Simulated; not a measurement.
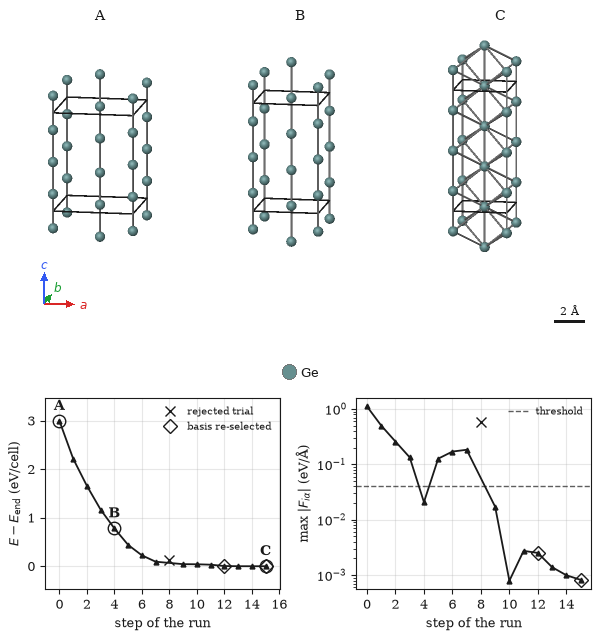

Frames of a relaxation of solid Ge (a generated structure, set up in I4/mmm) (coarse preliminary run), marked on the history of the run. Style: ball-and-stick. Shown: the conventional cell (2 times the calculation's cell), slightly off an axis. Lengths and directions refer to the drawn axes.

Method: DFT PBE, scalar-relativistic, plane waves, PAW. (plane-wave cutoff 420 eV; k-point mesh 4 × 4 × 4; occupations gaussian; smearing width 0.1 eV; no spin polarisation; cell and atoms relaxed; force threshold 0.04 eV/Å; at most 70 steps)

> Describe the path.

The energy falls by 2.995 eV per cell of the calculation in 12 accepted moves (15 points after the start). The largest force component goes from 1.1 to 0.00082 eV/Å. Pressure: 4.26 GPa at the start and 0.01 GPa at the end. The line search rejected the trial step at point 8 of the run, counted from 0. The SCF was repeated twice at an unchanged geometry on a basis and grid sized afresh for the cell, which shifted the energy by 27.9 meV per cell of the calculation at most. The largest moves relative to the cell, 0.062 Å, are those of Ge atoms. The volume changes by −44.2 %, with a = b 5.544 → 3.732 Å (−32.7 %), c 6.861 → 8.442 Å (+23.0 %). Among the contacts that change: Ge–Ge 4.098 → 2.990 Å, Ge–Ge 4.057 → 2.991 Å, Ge–Ge 2.237 → 2.814 Å, Ge–Ge 2.387 → 2.813 Å. The space group stays I4/mmm (No. 139). Energy changes below include the shifts from bases selected anew. From step 0 to 4: Ge atoms move most (0.04 Å), volume −26.9 %, energy −2.215 eV per cell of the calculation. From step 4 to 15: volume −23.7 %, energy −0.779 eV per cell of the calculation.

```
step  E − E(0), meV/atom  largest force component, eV/Å  pressure, GPa  volume, Å³/atom                      note
   0                0.00                         1.1105           4.26           35.146                          
   1             -259.54                         0.5018          -0.66           34.185                          
   2             -446.21                         0.2584          -3.44           31.553                          
   3             -609.72                         0.1339          -4.18           28.584                          
   4             -738.42                         0.0208          -3.48           25.689                          
   5             -851.75                         0.1267          -1.76           22.942                          
   6             -923.34                         0.1703           2.58           20.448                          
   7             -967.07                         0.1836           4.21           18.641                          
   8             -956.61                         0.5718           3.69           18.498                  rejected
   9             -983.96                         0.0172           0.95           19.352                          
  10             -984.68                         0.0008           0.42           19.199                          
  11             -987.51                         0.0027          -0.15           19.474                          
  12             -996.80                         0.0025           0.65           19.474  same geometry, new basis
  13             -998.10                         0.0014           0.26           19.535                          
  14             -998.16                         0.0010           0.01           19.595                          
  15             -998.20                         0.0008           0.01           19.595  same geometry, new basis
```

The PBE cell relaxation behind this (3 atoms in its input) needed 29 s on one thread of Arm Neoverse V2, with a peak memory of 0.35 GiB. Launch command: `dft run input.yaml --threads 1 --pin off --max-ram 2560MiB --backend cpu --events-out ev --progress --plain --runs-dir out`. The host was shared with other jobs. The program was a development build.
